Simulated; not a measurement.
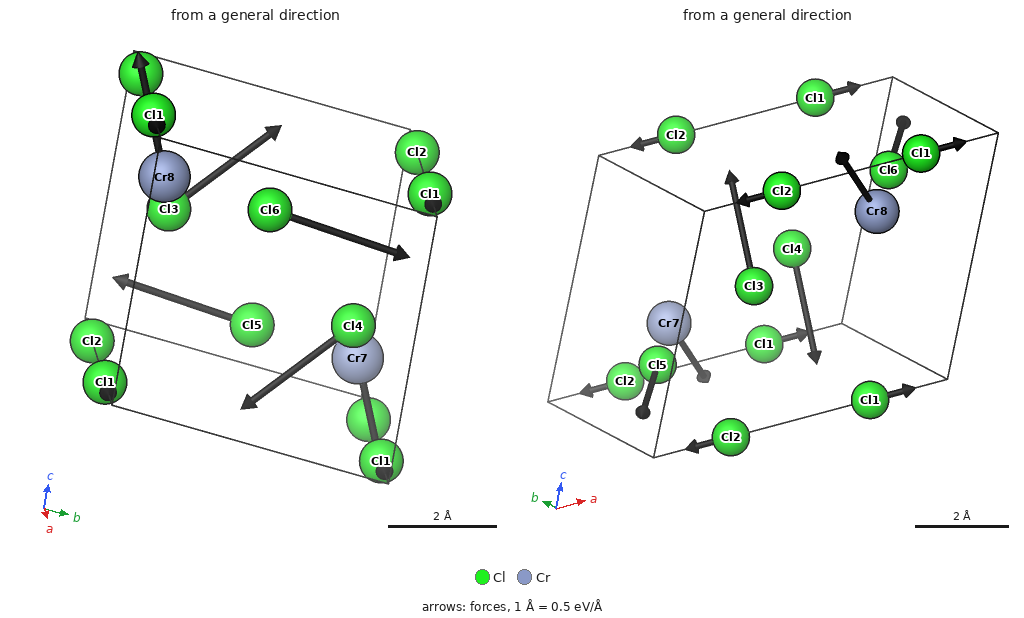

A spheres-only rendering, viewed from two general directions. One simulation cell is framed, with atoms on its boundary repeated. The arrows are the computed forces on the atoms.

System: CrCl3. Calculation details: unnamed code, DFT, PAW plane waves, PBE; E_cut = 420 eV, a 3×3×3 sampling of the Brillouin zone, Fermi-Dirac smearing of 0.1 eV, spinor wavefunctions.

Could this be the end point of a relaxation?

No. The atoms still feel forces of up to about 1.2 eV/Å, far above a usual threshold of 0.01 to 0.03 eV/Å.

List the mean force on each species.

Mean magnitudes: about Cr 1 eV/Å, Cl 0.89 eV/Å.

The geometry is that of a generated cell, made by putting these elements into a known structure type (the compound may or may not exist in this form), without relaxation. An electronic-structure calculation with the program was run on it.

Run time: the run behind this (8 atoms in its input) took 38 s (wall time) on 4 threads (processor not recorded). The program was a development build.
